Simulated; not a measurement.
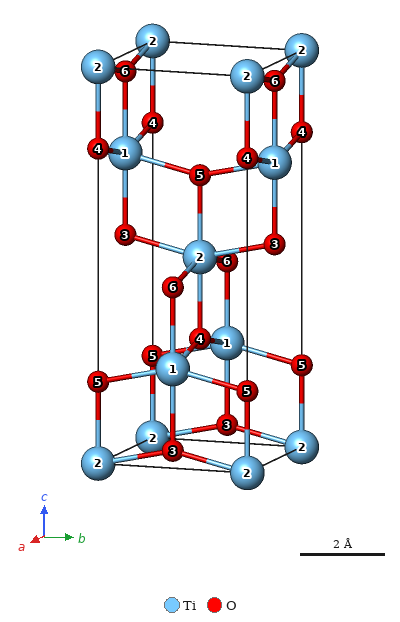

**Figure 1.** The structure (ball-and-stick view of the cell 2 times as large as that of the calculation, set on its symmetry axes, seen slightly off an axis; atoms are numbered from 1 in the order of the input). Near neighbours in the crystal (not all of them lie inside the picture): Ti has 6 O at 1.95 to 1.99 Å; O has 3 Ti at 1.95 to 1.99 Å.

## TiO2: band-structure calculation

TiO2 (I4₁/amd, 6 atoms in the cell), computed with DFT, PBE, plane waves, PAW, no spin polarisation.

The structure was built on a prototype by a generator. The geometry comes from this level: r2SCAN (a point of a series of strains). It belongs to a series of runs on one base structure; here: hydrostatic strain +1.0%. Figures and captions count atoms from 1; the log counts them from 0 in places.

### The input
```yaml
crystal:
  lattice:
    - [-1.9077877987, 1.9077877987, 4.8396326517]
    - [1.9077877987, -1.9077877987, 4.8396326517]
    - [1.9077877987, 1.9077877987, -4.8396326517]
  atoms:
    - { symbol: Ti, position: [0.75, 0.25, 0.5] }
    - { symbol: Ti, position: [0.0, 0.0, 0.0] }
    - { symbol: O, position: [0.5439105238, 0.0439105238, 0.5] }
    - { symbol: O, position: [0.7939105238, 0.7939105238, 0.0] }
    - { symbol: O, position: [0.2060894762, 0.2060894762, 0.0] }
    - { symbol: O, position: [0.9560894762, 0.4560894762, 0.5] }
kpoints:
  mp_grid: { grid: [10, 10, 10] }
  band_path:
    path:
      - [0.0, 0.0, 0.0]
      - [0.0, 0.0, 0.5]
      - [0.25, 0.25, 0.25]
      - [0.0, 0.5, 0.0]
      - [0.5, 0.5, -0.5]
      - [0.2888485976, 0.7111514024, -0.2888485976]
      - [-0.2888485976, 0.2888485976, 0.2888485976]
      - [-0.0776971953, 0.0776971953, 0.5]
      - [0.5, 0.5, -0.0776971953]
      - [0.3, 0.3, -0.3]
      - [0.0, 0.0, 0.432292]
    npoints: 1
hamiltonian:
  xc: pbe
scf:
  occupations: { method: fermi_dirac, width: 0.02 }
  n_extra_bands: 5
output:
  forces: true
  stress: true
  eigenvalues: true
  write_density: true
  write_potential: true
  elf: true
  volumetric_format: npy
```

Run on 2 threads of AMD EPYC (Zen 3), 144 GiB of memory available, shared host.

Launch command:
```bash
dft run input.yaml --threads 2 --pin off --max-ram 20275MiB --backend cpu --events-out ev --progress --plain --runs-dir out
```

### Output
```
scf.n_extra_bands = 5 over 24 filled bands (N_el = 48.0): the run solves 29 bands
Engine: dft, x86_64-unknown-linux-gnu
Pseudopotentials: kind: paw
Pseudopotential: Ti, paw, valence charge 12, recommended cutoff 420 eV (normal), Ti.paw
Pseudopotential: O, paw, valence charge 6, recommended cutoff 420 eV (normal), O.paw
Functional definition: PBE
  parameter kappa = 0.804
  parameter beta = 0.06672455060314922
  exchange = pbe_x(kappa = kappa, mu = beta*pi^2/3)
  correlation = pbe_c(beta = beta)
Crystal: 6 atoms, lattice volume = 70.458 Å³
Basis set: ecut = 420 eV, 1381 PW (Γ), exchange–correlation on 80×80×80 points (8 copies of the dense FFT grid, shifted against one another)
Bands: 29, of which v1, the nominal top of the filled ones, is band 24 counted from 1 (23 counted from 0)
Symmetry: 16 space group operations
Space group: I41/amd (ITA 141), of the structure as read, at distance tolerance 4.1e-5 Å
k-points: 102 of 1000
Non-local potential: Ti, projectors of the file, l = 0: 3, l = 1: 2, l = 2: 3, l = 3: 1
Non-local potential: O, projectors of the file, l = 0: 2, l = 1: 2, l = 2: 1
PAW form: soft (Blöchl's): semilocal exchange-correlation on the pseudo side does not see the compensation charge
PAW one-centre angular grid: Ti, 590 points (default); XC on 64 Gauss nodes
PAW one-centre angular grid: O, 110 points (default); XC on 64 Gauss nodes
Initial density: superposition of atomic densities (neutral atoms: chi_scale 0, normalization atom), corrected by the library's trained network
Initial wavefunctions: pseudopotential atomic-orbital guess
Functional: x = pbe(κ = 0.804, μ = 0.2195149727645171), c = pbe(β = 0.06672455060314922)
SCF iter   1: F=—  HF=-7277.493923 eV  |F-HF|=—  |Δ(HF+E_count)|=         —  Δρ=3.21e-3  dr2=2.11e-3  ethr=1.77e-3  ⟨swp⟩=5.2  Hψ=12322  notcnv=0
preconditioner: auto → Resta (q_TF=auto, 2.559 Å⁻¹)  ε∞=8.2  [insulator: Δε(μ)=2.130 eV  Ē_g=9.325 eV  σ=0.020 eV  W_gap=1.00  n_scr=22 (ndim 8)  ℏωp=25.0 eV  f_vac=0.108  D(μ)=0.00/eV (n_scr^D=0)  ε∞_Penn≈8.2]
SCF iter   2: F=—  HF=-7277.495321 eV  |F-HF|=—  |Δ(HF+E_count)|=   1.40e-3  Δρ=1.72e-3  dr2=6.33e-4  ethr=4.39e-6  ⟨swp⟩=2.1  Hψ=5376  notcnv=0  defer=102
SCF iter   3: F=—  HF=-7277.496033 eV  |F-HF|=—  |Δ(HF+E_count)|=   7.12e-4  Δρ=9.06e-4  dr2=4.67e-4  ethr=1.32e-6  ⟨swp⟩=2.0  Hψ=4488  notcnv=0  defer=102
SCF iter   4: F=—  HF=-7277.496054 eV  |F-HF|=—  |Δ(HF+E_count)|=   2.10e-5  Δρ=1.59e-4  dr2=1.30e-5  ethr=9.73e-7  ⟨swp⟩=2.0  Hψ=3916  notcnv=0  defer=102
SCF iter   5: F=—  HF=-7277.495973 eV  |F-HF|=—  |Δ(HF+E_count)|=   8.13e-5  Δρ=5.25e-5  dr2=1.39e-6  ethr=2.70e-8  ⟨swp⟩=2.1  Hψ=4429  notcnv=0  defer=102
SCF iter   6: F=—  HF=-7277.495974 eV  |F-HF|=—  |Δ(HF+E_count)|=   1.28e-6  Δρ=1.62e-5  dr2=1.17e-7  ethr=2.90e-9  ⟨swp⟩=2.0  Hψ=4233  notcnv=0  defer=102
SCF iter   7: F=-7277.495974 eV  HF=-7277.495974 eV  |F-HF|=9.79e-9  |Δ(HF+E_count)|=   2.92e-7  Δρ=3.61e-6  dr2=5.26e-9  ethr=2.08e-10  ⟨swp⟩=11.3  Hψ=19240  notcnv=0
SCF 1 converged in 7 iterations: F = -7277.495974 eV  dr2 = 5.26e-9
  greatest PAW one-centre occupation: 0.999 electrons in one spin orbital (limit 2), on the Ti atom at site 1 (counted from 0), in its partial waves of l = 0
NSCF: frozen V_eff on 11 k-points
SCF converged after 7 iterations
Free energy (F): -7277.495974 eV
Harris-Foulkes:  -7277.495974 eV  (|F-HF|=9.79e-9)
Internal energy: -7277.495974 eV  (E = F + TS)
E sigma→0 (E₀):  -7277.495974 eV
Fermi energy:    7.939360 eV
--- Per-component energies (eV) ---
  E_band       = -475.480754
  E_kinetic    = 1244.027923
  E_local      = -3632.490661  (includes V_loc(G=0)·N_el)
  E_nonlocal   = 196.315383
  E_hartree    = 1407.375371
  E_xc         = -491.905990
  E_vxc        = -622.854412  (∫ρ·V_xc dr)
  E_paw        = -2721.589006  (= ΣΔE_a)
  E_vpaw       = -475.238745  (= ΣTr[D̂ρ^β])
  E_aug_tail   = 0.010224  (compensation charges beyond the density's cutoff)
  E_ewald      = -3279.239218
  E_smearing   = -0.000000  (= −TS)
  E_closure    = 0.000000  (closes the sum)
  Σ components = -7277.495974   (vs F -7277.495974, Δ=0.00e0)
--- Forces (eV/Å), atoms counted from 1 ---
  atom   1  Ti     0.00000000     0.00000000     0.00000000
  atom   2  Ti    -0.00000000     0.00000000     0.00000000
  atom   3  O     -0.00000000     0.00000000    -0.08951706
  atom   4  O      0.00000000    -0.00000000    -0.08951706
  atom   5  O      0.00000000     0.00000000     0.08951706
  atom   6  O      0.00000000    -0.00000000     0.08951706
  max |Σ_I F_I| component: 1.39e-17 eV/Å
--- Stress (GPa, compression-positive) ---
       -1.718134       0.000000       0.000000
        0.000000      -1.718134      -0.000000
        0.000000      -0.000000       0.137984
  P = ⅓ Tr σ = -1.0994 GPa (-10.994 kbar)
--- Band table (eV; the first three rows and the last of 102) ---
  k-point 0: bands = ["-49.5411", "-49.4896", "-25.9778", "-25.7611", "-25.7611", "-25.6988", "-25.6988", "-25.6262", "-10.6514", "-9.6271", "-9.5571", "-9.1715", "3.0119", "3.0895", "3.0895", "3.5608", "4.8895", "4.8895", "4.8954", "6.1146", "6.1146", "6.1154", "6.4686", "6.4686", "8.9878", "9.6626", "10.8410", "10.8410", "10.8431"]
  k-point 1: bands = ["-49.5395", "-49.4906", "-25.9766", "-25.7774", "-25.7664", "-25.7077", "-25.6989", "-25.6230", "-10.5616", "-9.5753", "-9.5200", "-9.1496", "2.8969", "2.9872", "3.0012", "3.5736", "4.7039", "4.9812", "5.0041", "5.8924", "5.9117", "6.0163", "6.1598", "6.5791", "9.3884", "9.7227", "10.4218", "10.6256", "10.6835"]
  k-point 2: bands = ["-49.5349", "-49.4933", "-25.9732", "-25.8165", "-25.7798", "-25.7310", "-25.6974", "-25.6203", "-10.3137", "-9.4456", "-9.4182", "-9.0946", "2.5403", "2.7643", "2.9639", "3.6658", "4.3150", "4.8019", "5.0048", "5.2361", "5.3314", "5.7579", "6.3032", "6.6758", "9.7608", "9.9824", "10.1204", "10.4560", "10.4972"]
  k-point 101: bands = ["-49.5154", "-49.5154", "-25.8048", "-25.8048", "-25.7814", "-25.7814", "-25.6782", "-25.6782", "-10.1031", "-10.1031", "-9.4232", "-9.4232", "3.1674", "3.1674", "3.2772", "3.2772", "4.9118", "4.9118", "5.5617", "5.5617", "5.6700", "5.6700", "6.7857", "6.7857", "9.3142", "9.3142", "10.5603", "10.5603", "11.1374"]
```

### File bands.tsv
```
# k_distance	band_0	band_1	band_2	band_3	band_4	band_5	band_6	band_7	band_8	band_9	band_10	band_11	band_12	band_13	band_14	band_15	band_16	band_17	band_18	band_19	band_20	band_21	band_22	band_23	band_24	band_25	band_26	band_27	band_28
# fermi_ev = 7.939360
# lock_threshold_ev = 1e-6
# [0, 0, 0] at k_distance = 0.000000
# [0, 0, 0.5] at k_distance = 1.164407
# [0.25, 0.25, 0.25] at k_distance = 1.488976
# [0, 0.5, 0] at k_distance = 2.312336
# [0.5, 0.5, -0.5] at k_distance = 3.197360
# [0.2888485976, 0.7111514024, -0.2888485976] at k_distance = 3.892775
# [-0.2888485976, 0.2888485976, 0.2888485976] at k_distance = 4.590529
# [-0.0776971953, 0.0776971953, 0.5] at k_distance = 5.285944
# [0.5, 0.5, -0.0776971953] at k_distance = 5.983698
# [0.3, 0.3, -0.3] at k_distance = 7.000863
# [0, 0, 0.432292] at k_distance = 8.080306
# levels_relative_to = fermi_ev
# free_energy_ev = -7277.495974
# largest_residual_norms_ev = 5.196e-4 6.296e-4 9.166e-4 9.946e-4 9.719e-4 9.517e-4 8.793e-4 9.400e-4 7.130e-4 5.577e-4 6.055e-4 9.679e-4 1.285e-3 1.289e-3 1.019e-3 1.233e-3 9.020e-4 1.128e-3 8.718e-4 1.094e-3 9.208e-4 1.114e-3 7.058e-4 6.737e-4 9.542e-4 1.269e-3 9.441e-4 1.350e-3 1.862e-3
0.000000	-57.480424	-57.429009	-33.917189	-33.700472	-33.700472	-33.638134	-33.638134	-33.565530	-18.590797	-17.566505	-17.496437	-17.110841	-4.927492	-4.849811	-4.849811	-4.378609	-3.049903	-3.049903	-3.043930	-1.824797	-1.824797	-1.823952	-1.470753	-1.470753	1.048434	1.723206	2.901624	2.901624	2.903780
1.164407	-57.451181	-57.451181	-33.876687	-33.876687	-33.741705	-33.741705	-33.596646	-33.596646	-17.299222	-17.299222	-16.981232	-16.981232	-5.347076	-5.347076	-5.120313	-5.120313	-4.673198	-4.673198	-3.609719	-3.609719	-2.999268	-2.999268	-1.123572	-1.123572	2.151819	2.151819	2.615536	2.615536	3.671419
1.488976	-57.451179	-57.451179	-33.876704	-33.876704	-33.741662	-33.741662	-33.596668	-33.596668	-17.299108	-17.299108	-16.981381	-16.981381	-5.220763	-5.220763	-5.197848	-5.197848	-4.687075	-4.687075	-3.909293	-3.909293	-2.564278	-2.564278	-1.322022	-1.322022	2.362238	2.362238	2.426444	2.426444	3.666469
2.312336	-57.465791	-57.440132	-33.888373	-33.815504	-33.707693	-33.670548	-33.625129	-33.589837	-18.069920	-17.355392	-17.170113	-17.095157	-5.372145	-5.158936	-4.736927	-4.644951	-4.330938	-3.119867	-3.017856	-2.964115	-2.919657	-1.927004	-1.881102	-1.685768	2.101184	2.396977	2.438063	2.457887	3.117434
3.197360	-57.454783	-57.454783	-33.744184	-33.744184	-33.720760	-33.720760	-33.617578	-33.617578	-18.042420	-18.042420	-17.362600	-17.362600	-4.771971	-4.771971	-4.662205	-4.662205	-3.027576	-3.027576	-2.377635	-2.377635	-2.269373	-2.269373	-1.153641	-1.153641	1.374868	1.374868	2.620983	2.620983	3.198004
3.892775	-57.462797	-57.443349	-33.879208	-33.797564	-33.710316	-33.686698	-33.622809	-33.593300	-18.032818	-17.346764	-17.287378	-17.096698	-5.589827	-4.728280	-4.720844	-4.699344	-3.913844	-3.893664	-3.173054	-2.834114	-2.207189	-1.951023	-1.883153	-1.857587	2.103848	2.334286	2.408791	2.418124	3.078146
4.590529	-57.462797	-57.443349	-33.879208	-33.797564	-33.710316	-33.686698	-33.622809	-33.593300	-18.032818	-17.346764	-17.287378	-17.096698	-5.589827	-4.728280	-4.720844	-4.699344	-3.913844	-3.893664	-3.173054	-2.834114	-2.207189	-1.951023	-1.883153	-1.857587	2.103848	2.334286	2.408791	2.418124	3.078146
5.285944	-57.451390	-57.451390	-33.871275	-33.871275	-33.738071	-33.738071	-33.598076	-33.598076	-17.343778	-17.343778	-17.006253	-17.006253	-5.515832	-5.515832	-4.836427	-4.836427	-4.537214	-4.537214	-3.717672	-3.717672	-2.848039	-2.848039	-1.157084	-1.157084	2.128394	2.128394	2.566082	2.566082	3.570247
5.983698	-57.451390	-57.451390	-33.871275	-33.871275	-33.738071	-33.738071	-33.598076	-33.598076	-17.343778	-17.343778	-17.006253	-17.006253	-5.515832	-5.515832	-4.836427	-4.836427	-4.537214	-4.537214	-3.717672	-3.717672	-2.848039	-2.848039	-1.157084	-1.157084	2.128394	2.128394	2.566082	2.566082	3.570247
7.000863	-57.469869	-57.439649	-33.846512	-33.714792	-33.714792	-33.639888	-33.623627	-33.623627	-18.363213	-17.730732	-17.476727	-17.223556	-4.799516	-4.799516	-4.729823	-4.627555	-3.036333	-3.036333	-2.556253	-2.206166	-2.151187	-2.151187	-1.224468	-1.224468	1.180549	1.576743	2.665584	2.665584	3.147624
8.080306	-57.456757	-57.445917	-33.891287	-33.856425	-33.744579	-33.732552	-33.609716	-33.583684	-17.460230	-17.211519	-17.041583	-16.950984	-5.553624	-5.315493	-5.184695	-4.801645	-4.534961	-4.509672	-3.764719	-3.406590	-3.383918	-2.551392	-1.282589	-1.068413	2.040453	2.242020	2.467453	2.671216	3.550599
```

### File v_z.tsv
```
# z_ang	v_es[eV]	v_tot[eV]
# format = dft-planar-average/11
# xc	pbe
# density_cutoff_ev	1680
# datasets	Ti=:simpson_from_first_knot:soft	O=:simpson_from_first_knot:soft
# lattice	-1.907787799	1.907787799	4.839632652
# lattice	1.907787799	-1.907787799	4.839632652
# lattice	1.907787799	1.907787799	-4.839632652
# sites	6
# site	22	0.000000000	1.907787799	2.419816326
# site	22	0.000000000	0.000000000	0.000000000
# site	8	-0.000000000	1.907787799	0.425021609
# site	8	0.000000000	0.000000000	7.684470587
# site	8	0.000000000	0.000000000	1.994794716
# site	8	0.000000000	1.907787799	4.414611042
0.000000	2.638487e0	-7.955845e0
0.138522	2.715680e0	-7.868301e0
0.277044	2.943133e0	-7.608395e0
0.415566	3.305064e0	-7.189800e0
0.554088	3.773355e0	-6.641609e0
0.692610	4.307000e0	-6.010218e0
0.831132	4.865185e0	-5.344734e0
0.969654	5.426336e0	-4.676754e0
1.108176	5.983639e0	-4.025668e0
1.246698	6.443028e0	-3.500694e0
1.385220	6.625576e0	-3.294406e0
1.523742	6.443028e0	-3.500694e0
1.662264	5.983639e0	-4.025668e0
1.800786	5.426336e0	-4.676754e0
1.939308	4.865185e0	-5.344734e0
2.077830	4.307000e0	-6.010218e0
2.216352	3.773355e0	-6.641609e0
2.354874	3.305064e0	-7.189800e0
2.493396	2.943133e0	-7.608395e0
2.631918	2.715680e0	-7.868301e0
2.770440	2.638487e0	-7.955845e0
2.908962	2.715680e0	-7.868301e0
3.047484	2.943133e0	-7.608395e0
3.186006	3.305064e0	-7.189800e0
3.324528	3.773355e0	-6.641609e0
3.463050	4.307000e0	-6.010218e0
3.601572	4.865185e0	-5.344734e0
3.740094	5.426336e0	-4.676754e0
3.878616	5.983639e0	-4.025668e0
4.017138	6.443028e0	-3.500694e0
4.155660	6.625576e0	-3.294406e0
4.294182	6.443028e0	-3.500694e0
4.432704	5.983639e0	-4.025668e0
4.571226	5.426336e0	-4.676754e0
4.709748	4.865185e0	-5.344734e0
4.848270	4.307000e0	-6.010218e0
4.986792	3.773355e0	-6.641609e0
5.125314	3.305064e0	-7.189800e0
5.263836	2.943133e0	-7.608395e0
5.402358	2.715680e0	-7.868301e0
```

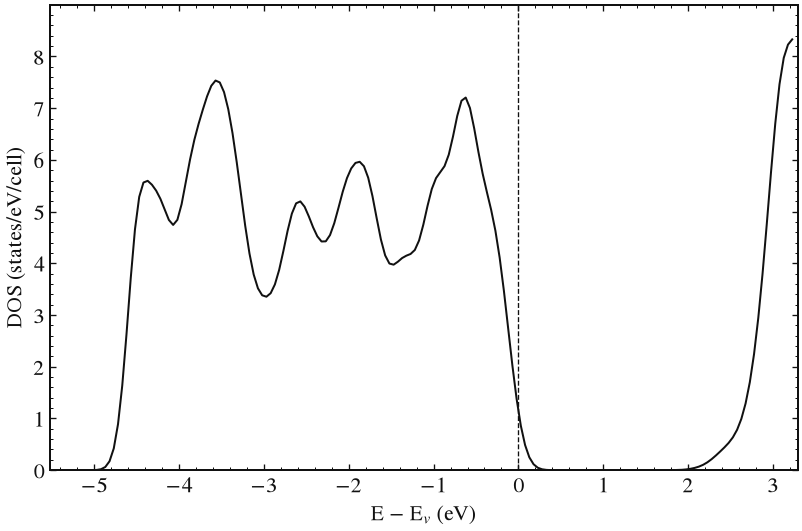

**Figure 2.** Density of states (the curve is built from the levels of the k mesh with Gaussians 0.3 eV wide, which also blur the band edges), with energies from the valence-band top. There is a gap of 2.13 eV on the k-point mesh. The curves stop near 2.2 eV above the Fermi level, where the computed bands end. Small ripples come from the finite k-point mesh.

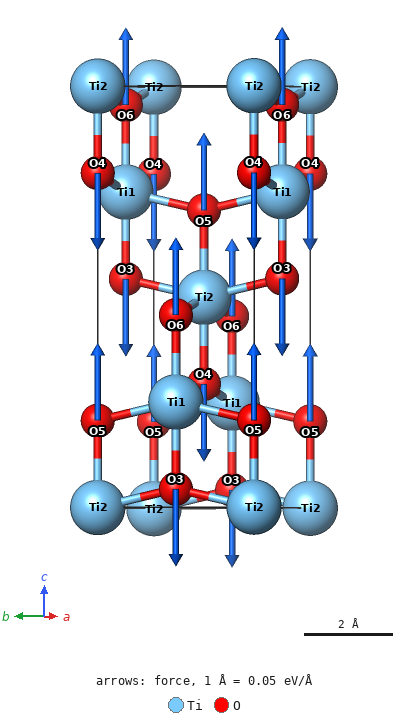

**Figure 3.** Forces on the atoms as blue arrows (ball-and-stick view of the cell 2 times as large as that of the calculation, set on its symmetry axes, seen at an oblique angle; atoms are numbered from 1 in the order of the input). The largest act on all 4 O atoms (0.09 eV/Å). The geometry is not a stationary point of this energy.

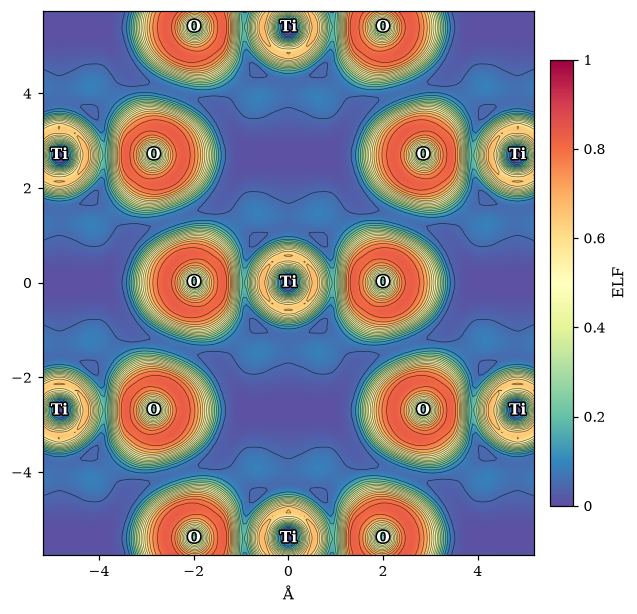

**Figure 4.** Electron localisation function on the (110) plane of the conventional cell. Ti–O (1.99 Å): the ELF is about 0.20 at the midpoint. The strong features right at Ti lie inside the PAW spheres (semicore, d or f shells) and say nothing about bonding. In a PAW calculation such maps are meaningful between the atoms, not at the nuclei.

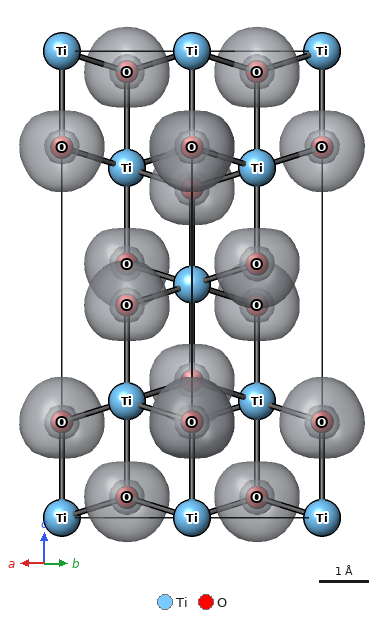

**Figure 5.** Isosurface of the ELF at 0.7 (grey), seen along [110]. Only the valence region is drawn (cores and ρ < 0.01 e/Å³ removed). Sticks mark near contacts. The outline is the cell set on symmetry axes. Values along some short contacts: Ti–O (1.95 Å): the ELF is about 0.20 at the midpoint. Ti–O (1.99 Å): the ELF is about 0.20 at the midpoint.

### Results in brief

- outcome: converged
- space group (tolerance 0.01 Å): I4₁/amd (141)
- electrons treated: 48
- free energy: −7277.4960 eV
- Fermi energy: 7.939 eV
- gap on the k-point mesh: 2.13 eV
- pressure: −1.10 GPa
- largest force (length of the vector): 0.090 eV/Å
- wall time: 5.7 s (CPU time 11 s)
- peak memory: 0.68 GiB
